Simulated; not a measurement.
Al₂O₃: band-structure calculation

- system: Al₂O₃ (Immm, 5 atoms in the cell)
- method: DFT HSE06, scalar-relativistic, plane waves, PAW, no spin polarisation (unnamed code)

The structure was made by a generator, so it may or may not be a known phase. Figures and captions count atoms from 1; the log counts them from 0 in places.

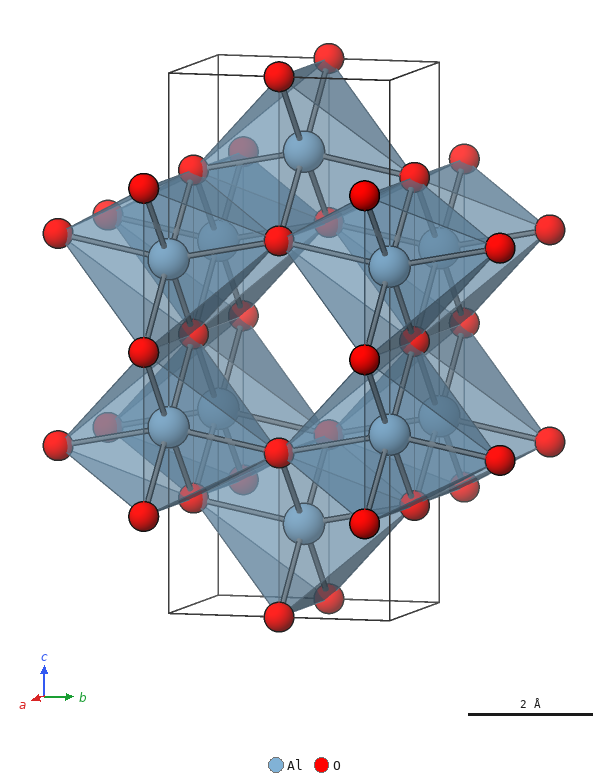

Figure 1. The input geometry (polyhedral view of the cell 2 times as large as that of the calculation, set on its symmetry axes, seen slightly off an axis; polyhedra are completed across the faces of the cell).

The input
```yaml
crystal:
  lattice:
    - [-1.399567, 1.868311, 4.4019491]
    - [1.399567, -1.868311, 4.4019491]
    - [1.399567, 1.868311, -4.4019491]
  atoms:
    - { symbol: Al, position: [0.655475, 0.655475, 0.0] }
    - { symbol: Al, position: [0.344525, 0.344525, 0.0] }
    - { symbol: O, position: [0.5, 0.0, 0.5] }
    - { symbol: O, position: [0.196384, 0.696384, 0.5] }
    - { symbol: O, position: [0.803616, 0.303616, 0.5] }
basis:
  ecutwfc: 420
kpoints:
  mp_grid: { grid: [8, 8, 8] }
  band_path:
    path:
      - [[0.0, 0.0, 0.0], [0.5, 0.5, -0.5], [0.27527187, 0.72472813, -0.27527187]]
      - [[-0.27527187, 0.27527187, 0.27527187], [0.0, 0.0, 0.0], [0.29503481, -0.29503481, 0.29503481]]
      - [[0.70496519, 0.29503481, -0.29503481], [0.5, 0.5, -0.5]]
      - [[0.0, 0.0, 0.0], [0.0, 0.5, 0.0], [0.25, 0.25, 0.25], [0.5, 0.0, 0.0], [0.0, 0.0, 0.0], [0.0, 0.0, 0.5], [0.25, 0.25, 0.25]]
    npoints: 4
hamiltonian:
  xc: hse06
scf:
  occupations: { method: gaussian, width: 0.02 }
output:
  forces: true
  stress: true
  eigenvalues: true
  populations: true
  dos: { projected: true, de: 0.02 }
  bader: false
  write_density: true
  write_potential: true
  elf: true
  volumetric_format: npy
```

Launch command:
```bash
dft run input.yaml --threads 1 --pin off --max-ram 3072MiB --backend cpu --events-out ev --progress --plain --runs-dir out
```

Log
```
Warning: output.stress: scf.convergence.dr2_threshold = 1e-7 eV (the SCF's general default) is looser than the 5e-10 eV advised for a printed stress (1e-10 eV for each atom of the cell: 5). What an SCF threshold leaves in a stress goes as its square root, and in the free energy as the threshold itself, and one threshold admits the most on a small cell: of the crystals measured, under no hybrid functional and no lock of the moments, on runs that ended without the residual-converged pass, on stresses that held no estimate of that error, the worst erred by over 100 MPa in a component at 1e-7 eV an atom and by under 5 at 1e-10. Set scf.convergence.dr2_threshold to 5e-10 eV or tighter. The threshold is an SCF's pass mark: one that does not reach it within its budget of iterations ends unconverged, or closes short of it on a stop that the run arms, and scf.convergence.dr2_threshold's page says what that costs each kind of run
Warning: output.stress: scf.exx.energy_threshold = 1e-6 eV is looser than the 5e-8 eV advised for a stress under a hybrid functional (1e-8 eV for each atom of the cell: 5). Every SCF of the exchange loop can meet its threshold on dr2 while the loop round them stops early: no threshold on dr2 bounds what that leaves in the stress. Set scf.exx.energy_threshold to 5e-8 eV or tighter. The threshold is the loop's pass mark: a loop that does not reach it within its budget of cycles ends unconverged, and scf.exx.energy_threshold's page has the law
Engine: dft, aarch64-unknown-linux-gnu
Pseudopotentials: kind: paw
Pseudopotential: Al, paw, valence charge 3, recommended cutoff 420 eV (normal), Al.paw
Pseudopotential: O, paw, valence charge 6, recommended cutoff 420 eV (normal), O.paw
Functional definition: HSE06
  parameter a = 0.25
  parameter omega = 0.11/bohr
  exchange = pbe_x - a*pbe_x_sr(omega) + a*exact_x_sr(omega)
  correlation = pbe_c
Crystal: 5 atoms, lattice volume = 46.041 Å³
Basis set: ecut = 420 eV, 905 PW (Γ), exchange–correlation on 72×72×72 points (8 copies of the dense FFT grid, shifted against one another)
Bands: 17, of which v1, the nominal top of the filled ones, is band 12 counted from 1 (11 counted from 0)
Symmetry: 8 space group operations
Space group: Immm (ITA 71), of the structure as read, at distance tolerance 3.6e-5 Å
k-points: 95 of 512
Non-local potential: Al, projectors of the file, l = 0: 2, l = 1: 2, l = 2: 1
Non-local potential: O, projectors of the file, l = 0: 2, l = 1: 2, l = 2: 1
PAW form: soft (Blöchl's): semilocal exchange-correlation on the pseudo side does not see the compensation charge
PAW frozen core: Al, regenerated for the run's functional, and the local potential with it (the file was generated under x = pbe(κ = 0.804, μ = 0.2195149727645171), c = pbe(β = 0.06672455060314922))
PAW frozen core: O, regenerated for the run's functional, and the local potential with it (the file was generated under x = pbe(κ = 0.804, μ = 0.2195149727645171), c = pbe(β = 0.06672455060314922))
PAW one-centre angular grid: Al, 110 points (default); XC on 64 Gauss nodes
PAW one-centre angular grid: O, 110 points (default); XC on 96 Gauss nodes
Initial density: superposition of atomic densities (neutral atoms: chi_scale 0, normalization atom), corrected by the library's trained network
Initial wavefunctions: pseudopotential atomic-orbital guess
Functional: x = pbe(κ = 0.804, μ = 0.2195149727645171), c = pbe(β = 0.06672455060314922), warm-up for x = pbe(κ = 0.804, μ = 0.2195149727645171) + 0.25 (exact − pbe) at short range (hse, ω = 0.20786987370883472 Å⁻¹), c = pbe(β = 0.06672455060314922); HSE06 as pw.x's `hse` composes it (authors' and Libxc's form: `xc: wpbeh`)
SCF iter   1: F=—  HF=-2784.464921 eV  |F-HF|=—  |Δ(HF+E_count)|=         —  Δρ=1.93e-3  dr2=1.14e-3  ethr=1.77e-3  ⟨swp⟩=2.1  Hψ=12264  notcnv=0
preconditioner: auto → none  [insulator: Δε(μ)=5.193 eV  Ē_g=17.123 eV  σ=0.020 eV  W_gap=1.00  n_scr=10 (ndim 8)  ℏωp=26.8 eV  f_vac=0.012  D(μ)=0.00/eV (n_scr^D=0)]
SCF iter   2: F=-2784.465343 eV  HF=-2784.465346 eV  |F-HF|=3.16e-6  |Δ(HF+E_count)|=   4.25e-4  Δρ=1.09e-3  dr2=3.04e-4  ethr=4.76e-6  ⟨swp⟩=4.6  Hψ=4893  notcnv=0  defer=19
SCF 1 stopped early in 2 iterations: F = -2784.465343 eV  dr2 = 3.04e-4
  greatest PAW one-centre occupation: 0.860 electrons in one spin orbital (limit 2), on the O atom at site 4 (counted from 0), in its partial waves of l = 0
Initial density: handed on by an earlier stage of this run
Initial wavefunctions: those handed on with the density
Functional: x = pbe(κ = 0.804, μ = 0.2195149727645171) + 0.25 (exact − pbe) at short range (hse, ω = 0.20786987370883472 Å⁻¹), c = pbe(β = 0.06672455060314922); HSE06 as pw.x's `hse` composes it (authors' and Libxc's form: `xc: wpbeh`)
Exchange kernel: α = 0.2500, screened, ω = 0.2079 Å⁻¹, Wigner–Seitz truncation, v(0) = 1046.7938 eV·Å³, q-mesh 8×8×8, nearest image of the exchange supercell L = 22.39 Å, pair-density grid 24×30×18, without the augmentation charges, whose exchange is taken in its separable form by FFT convolution over the k-point mesh (the finest that the files' search goes to), smooth part of the exact exchange by density-matrix convolution
Frozen-core exchange: fock
SCF iter   1: F=—  HF=-2785.101621 eV  |F-HF|=—  |Δ(HF+E_count)|=         —  Δρ=7.56e-3  dr2=1.39e-2  ethr=1.27e-5  ⟨swp⟩=6.7  Hψ=7430  notcnv=0
preconditioner: auto → none  [insulator: Δε(μ)=7.032 eV  Ē_g=19.659 eV  σ=0.020 eV  W_gap=1.00  n_scr=10 (ndim 8)  ℏωp=26.8 eV  f_vac=0.012  D(μ)=0.00/eV (n_scr^D=0)]
SCF iter   2: F=—  HF=-2785.096183 eV  |F-HF|=—  |Δ(HF+E_count)|=   5.44e-3  Δρ=3.85e-3  dr2=3.05e-3  ethr=1.27e-5  ⟨swp⟩=3.2  Hψ=4444  notcnv=0  defer=2
SCF iter   3: F=—  HF=-2785.102936 eV  |F-HF|=—  |Δ(HF+E_count)|=   6.75e-3  Δρ=1.55e-3  dr2=1.11e-3  ethr=9.58e-6  ⟨swp⟩=4.3  Hψ=4488  notcnv=0  defer=9
SCF iter   4: F=—  HF=-2785.102622 eV  |F-HF|=—  |Δ(HF+E_count)|=   3.14e-4  Δρ=5.65e-4  dr2=1.56e-4  ethr=4.45e-6  ⟨swp⟩=3.0  Hψ=4348  notcnv=0
iter 5 solved again at ethr=1.28e-8 eV; its pass at ethr=4.94e-7 eV (dr2=3.06e-6 eV) is discarded
SCF iter   5: F=—  HF=-2785.102581 eV  |F-HF|=—  |Δ(HF+E_count)|=   4.13e-5  Δρ=9.76e-5  dr2=9.05e-6  ethr=1.28e-8  ⟨swp⟩=3.3  Hψ=6513  notcnv=0
eigensolver tolerance schedule: the retry pair's looser diagonalisation over-reported the residual by 0.13 of it (diagonalisation noise at 0.13 of the residual, at the tolerance the schedule requests for it); recorded, not acted on — ethr = c·dr2/N_el stays at c = 1.0e-1
SCF iter   6: F=—  HF=-2785.102642 eV  |F-HF|=—  |Δ(HF+E_count)|=   6.08e-5  Δρ=1.21e-4  dr2=6.10e-6  ethr=1.13e-8  ⟨swp⟩=4.6  Hψ=5167  notcnv=0  defer=2
SCF iter   7: F=-2785.102640 eV  HF=-2785.102640 eV  |F-HF|=5.88e-7  |Δ(HF+E_count)|=   1.76e-6  Δρ=1.56e-5  dr2=2.30e-7  ethr=1.13e-8  ⟨swp⟩=3.0  Hψ=3823  notcnv=0
SCF 2 stopped early in 7 iterations: F = -2785.102640 eV  dr2 = 2.30e-7
  Residual-converged pass: ⟨swp⟩=4.0  Hψ=4190  notcnv=0  max |occ|·‖R‖ = 6.6e-6 eV (tolerance 6.7e-6 eV)  dr2=2.25e-7  dr2_onsite=7.26e-9  max |Δocc| = 0.0e0
  greatest PAW one-centre occupation: 0.863 electrons in one spin orbital (limit 2), on the O atom at site 4 (counted from 0), in its partial waves of l = 0
hybrid outer 1: dexx = +8.129e-3 eV, tail = 1.01e-5 eV
Exchange kernel: α = 0.2500, screened, ω = 0.2079 Å⁻¹, Wigner–Seitz truncation, v(0) = 1046.7938 eV·Å³, q-mesh 8×8×8, nearest image of the exchange supercell L = 22.39 Å, pair-density grid 24×30×18, without the augmentation charges, whose exchange is taken in its separable form by FFT convolution over the k-point mesh (the finest that the files' search goes to), smooth part of the exact exchange by density-matrix convolution
Frozen-core exchange: fock
SCF iter   1: F=—  HF=-2785.102690 eV  |F-HF|=—  |Δ(HF+E_count)|=         —  Δρ=2.85e-5  dr2=1.23e-7  ethr=2.11e-7  ⟨swp⟩=6.2  Hψ=4234  notcnv=0
preconditioner: auto → none  [insulator: Δε(μ)=7.035 eV  Ē_g=19.649 eV  σ=0.020 eV  W_gap=1.00  n_scr=10 (ndim 8)  ℏωp=26.8 eV  f_vac=0.016  D(μ)=0.00/eV (n_scr^D=0)]
SCF iter   2: F=—  HF=-2785.102691 eV  |F-HF|=—  |Δ(HF+E_count)|=   2.55e-7  Δρ=1.67e-5  dr2=6.75e-8  ethr=4.63e-10  ⟨swp⟩=4.5  Hψ=5016  notcnv=0  defer=20
SCF iter   3: F=—  HF=-2785.102691 eV  |F-HF|=—  |Δ(HF+E_count)|=   3.67e-9  Δρ=4.09e-6  dr2=2.75e-9  ethr=2.68e-10  ⟨swp⟩=3.2  Hψ=3576  notcnv=0  defer=2
SCF iter   4: F=-2785.102691 eV  HF=-2785.102691 eV  |F-HF|=2.12e-9  |Δ(HF+E_count)|=   1.38e-8  Δρ=2.88e-6  dr2=2.55e-9  ethr=8.50e-12  ⟨swp⟩=4.8  Hψ=5343  notcnv=0  defer=32
SCF 3 converged in 4 iterations: F = -2785.102691 eV  dr2 = 2.55e-9
  Residual-converged pass: ⟨swp⟩=2.8  Hψ=2924  notcnv=0  max |occ|·‖R‖ = 7.0e-7 eV (tolerance 7.0e-7 eV)  dr2=2.56e-9  dr2_onsite=1.54e-10  max |Δocc| = 0.0e0
```

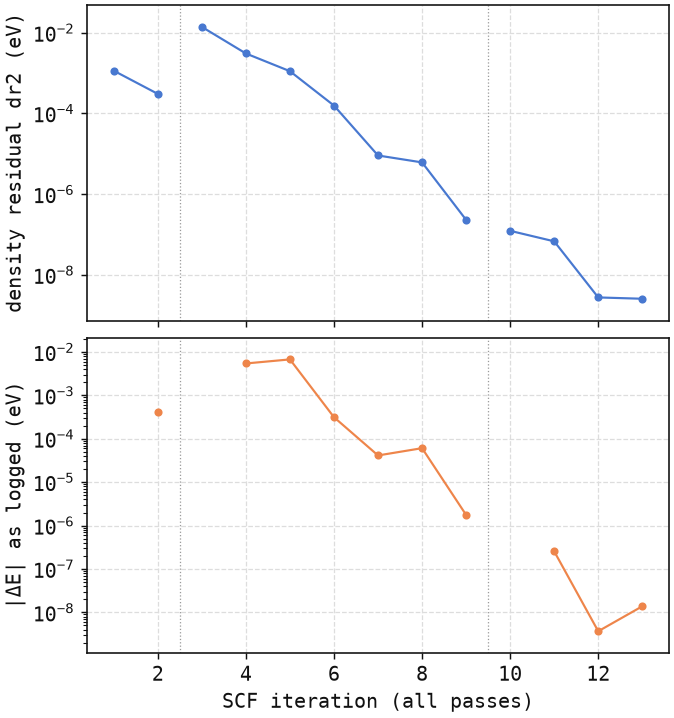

Figure 2. Convergence of the self-consistent field: density residual dr2 and size of the energy change against the SCF iteration. The run starts with a semilocal functional; after that each stretch between dotted lines is one SCF of the hybrid functional between two exact rebuilds of the exchange operator by the outer loop. Early passes are stopped at a loose threshold. The passes take 2, 7 and 4 iterations.

```
hybrid outer 2: dexx = +9.706e-8 eV, tail = 7.58e-9 eV, Δε = 1.24e-3 eV (about 3.88e-5 eV left of the loop's levels), ΔF = 8.34e-4 eV/Å (tail 1.78e-4)
NSCF: frozen V_eff on 48 k-points
hybrid SCF converged: 2 outer / 11 inner (+2 warm-up), last move |dexx| = 9.71e-8 eV, tail = 7.58e-9 eV
Stability not checked: this state was not tested for a lower state beside it, because the functional holds exact exchange (a hybrid, or Hartree-Fock), whose exchange loop this test does not read (fock_operator; see scf.lower_state_search)
Free energy (F): -2785.102691 eV
Frozen-core exchange: fock
Harris-Foulkes:  -2785.102691 eV  (|F-HF|=2.12e-9)
Internal energy: -2785.102691 eV  (E = F + TS)
E sigma→0 (E₀):  -2785.102691 eV
Fermi energy:    9.067324 eV
--- Per-component energies (eV) ---
  E_band       = -35.814227
  E_kinetic    = 592.263010
  E_local      = -1090.351472  (includes V_loc(G=0)·N_el)
  E_nonlocal   = 157.437813
  E_hartree    = 406.740060
  E_xc         = -246.654822
  E_vxc        = -277.866739  (∫ρ·V_xc dr)
  E_exx        = -67.839974  (= α·E_x^exact, valence–valence)
  E_paw        = -1402.704521  (= ΣΔE_a)
  E_vpaw       = -95.103141  (= ΣTr[D̂ρ^β])
  E_aug_tail   = 0.007465  (compensation charges beyond the density's cutoff)
  E_ewald      = -1133.830573
  E_core_change = -0.169676  (= ΣΔE_core)
  E_smearing   = -0.000000  (= −TS)
  E_closure    = 0.000000  (closes the sum)
  Σ components = -2785.102691   (vs F -2785.102691, Δ=0.00e0)
--- Forces (eV/Å), atoms counted from 1 ---
  atom   1  Al    -0.00000000    -0.00000000     0.13060648
  atom   2  Al     0.00000000     0.00000000    -0.13060648
  atom   3  O      0.00000000     0.00000000     0.00000000
  atom   4  O     -0.00000000     0.00000000     0.26274216
  atom   5  O      0.00000000    -0.00000000    -0.26274216
  max |Σ_I F_I| component: 2.50e-29 eV/Å
--- Stress (GPa, compression-positive) ---
       -8.170071      -0.000000       0.000000
       -0.000000      -7.805876       0.000000
        0.000000       0.000000      -7.682732
  P = ⅓ Tr σ = -7.8862 GPa (-78.862 kbar)
--- Band table (eV; the first three rows and the last of 95) ---
  k-point 0: bands = ["-15.3612", "-12.9906", "-12.0970", "-0.8933", "-0.6139", "2.6048", "2.7542", "3.0950", "3.4350", "4.9228", "5.2420", "5.5502", "12.5845", "17.7971", "17.8134", "20.2870", "20.4763"]
  k-point 1: bands = ["-15.0996", "-12.9216", "-12.2241", "-1.1738", "0.1596", "1.8364", "2.6024", "2.8367", "3.7442", "4.3443", "4.8243", "5.3220", "13.6073", "18.2803", "18.6107", "20.0822", "20.2079"]
  k-point 2: bands = ["-14.3973", "-12.7503", "-12.5119", "-0.8676", "0.3050", "0.8788", "1.2564", "2.7158", "3.1879", "4.2568", "4.6226", "5.1863", "15.2686", "18.0422", "18.6639", "20.3179", "20.5938"]
  k-point 94: bands = ["-14.9197", "-13.6586", "-12.1055", "-0.8929", "1.2504", "1.7987", "2.7258", "3.3592", "3.8971", "4.1741", "4.2342", "5.5078", "14.4902", "16.5534", "16.8783", "18.2018", "19.6369"]
--- Löwdin populations: 5 sites ---
  site symbol       q [e]
     0     Al      1.6507
     1     Al      1.6507
     2      O      6.8201
     3      O      6.8324
     4      O      6.8324
  spilling = 0.008901 (of n_electrons = 24.000000)
```

File populations.tsv
```
# site	symbol	l	j	q
# orbitals = lowdin
# n_electrons = 24.000000
# spilling = 0.008901
0	Al	0_3S	-	0.455335
0	Al	1_3P	-	1.195374
1	Al	0_3S	-	0.455335
1	Al	1_3P	-	1.195374
2	O	0_2S	-	1.622447
2	O	1_2P	-	5.197665
3	O	0_2S	-	1.620515
3	O	1_2P	-	5.211908
4	O	0_2S	-	1.620515
4	O	1_2P	-	5.211908
```

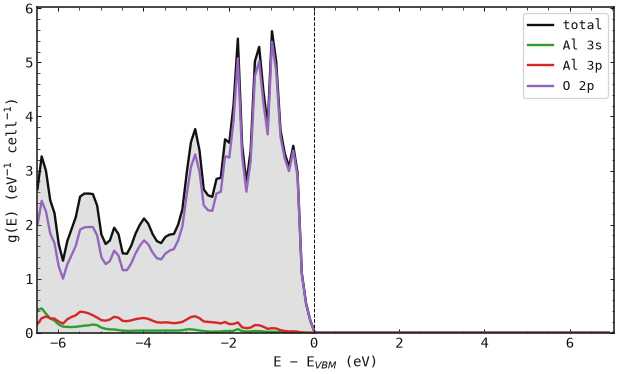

Figure 3. Density of states (projected on Löwdin-orthogonalised atomic shells), with energies from the valence-band top. There is a gap of 7.03 eV on the k-point mesh.

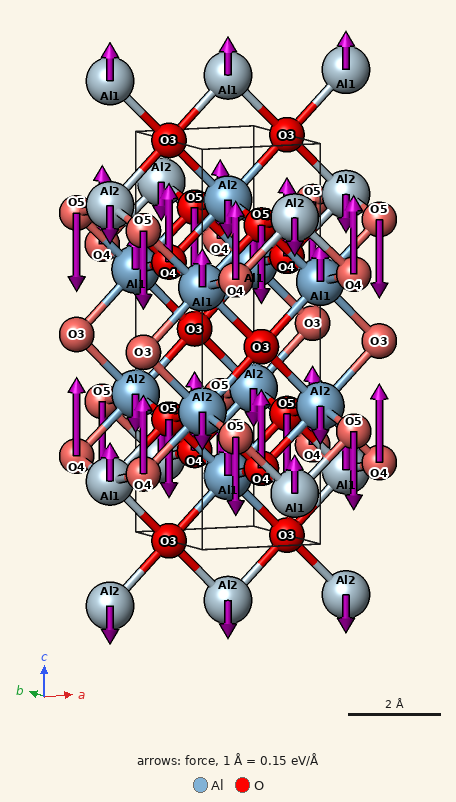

Figure 4. Forces on the atoms as pink arrows (ball-and-stick view of the cell 2 times as large as that of the calculation, set on its symmetry axes, seen at an oblique angle; neighbours outside the cell are drawn fainter; atoms are numbered from 1 in the order of the input). The largest act on O4, O5 (0.26 eV/Å); Al1, Al2 (0.13 eV/Å). The geometry is not a stationary point of this energy.

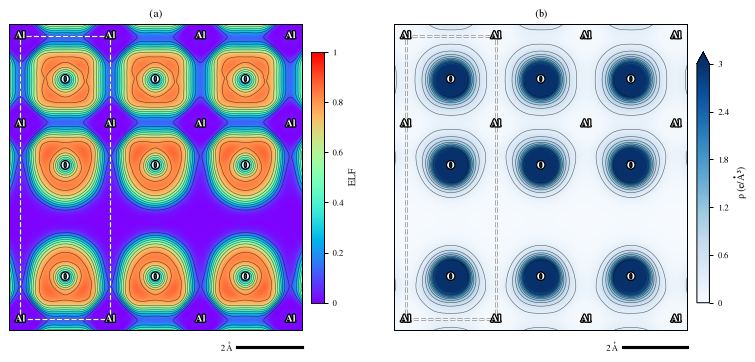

Figure 5. (a) ELF; (b) valence pseudo-density on the (010) plane of the conventional cell. The section cuts through Al and O sites. Al–O (1.91 Å): ρ is about 0.6 e/Å³ halfway; the ELF is about 0.80 at the midpoint. Al–O (1.96 Å): ρ at the midpoint is about 0.51 e/Å³; the ELF is about 0.75 at the midpoint. Away from the nuclei the density in this plane falls to 0.02 e/Å³ at its lowest. Core electrons are frozen (PAW), so the fields are smoothed inside the atomic spheres.

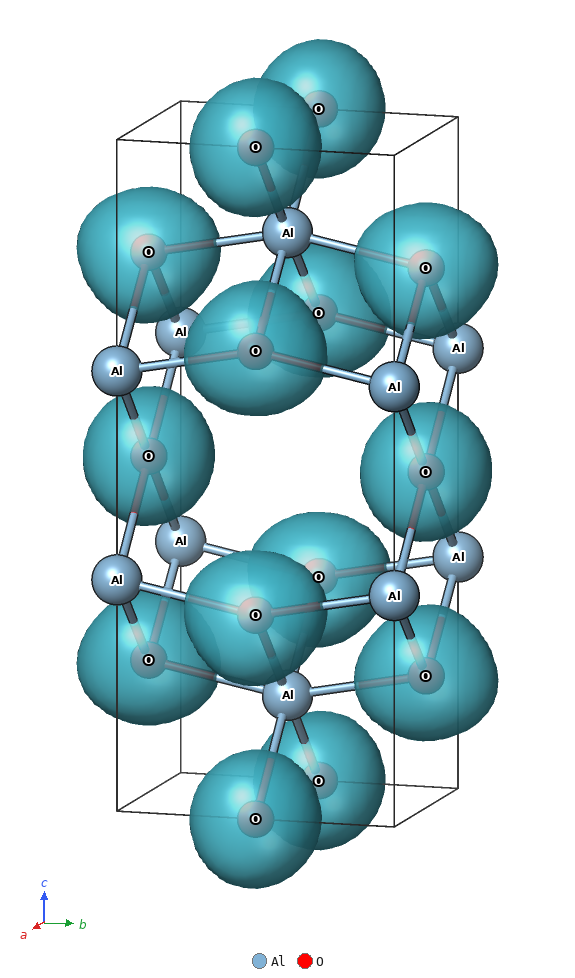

Figure 6. Isosurface of the valence pseudo-density at 0.6 e/Å³ (cyan), seen slightly off an axis. Sticks mark near contacts. The outline is the cell set on symmetry axes. At this value the density breaks into separate islands; it holds about 70 % of the electrons treated as valence. It is pinched off along the Al–O (1.90 Å) and Al–O (1.96 Å) contacts. On the grid the lowest density along these lines, outside the cores, is 0.47 e/Å³ (Al–O, 1.90 Å) and 0.41 e/Å³ (Al–O, 1.96 Å).

Results in brief

| quantity | value |
| --- | --- |
| outcome | converged |
| space group (tolerance 0.01 Å) | Immm (71) |
| electrons treated | 24 |
| free energy | −2785.1027 eV |
| Fermi energy | 9.067 eV |
| gap on the k-point mesh | 7.03 eV |
| gap on the band path | 7.03 eV |
| pressure | −7.89 GPa |
| largest force (length of the vector) | 0.263 eV/Å |
| hardware | 1 thread of Arm Neoverse V2, 24 GiB of memory available, shared host |
| wall time | 20 min |
| peak memory | 2.3 GiB |

Remarks

The program warns: the exchange loop's threshold is looser than advised for the stress; the SCF threshold is looser than advised for the printed stress. The cell is under a tension of 7.9 GPa at this level, so it is not at its equilibrium volume.
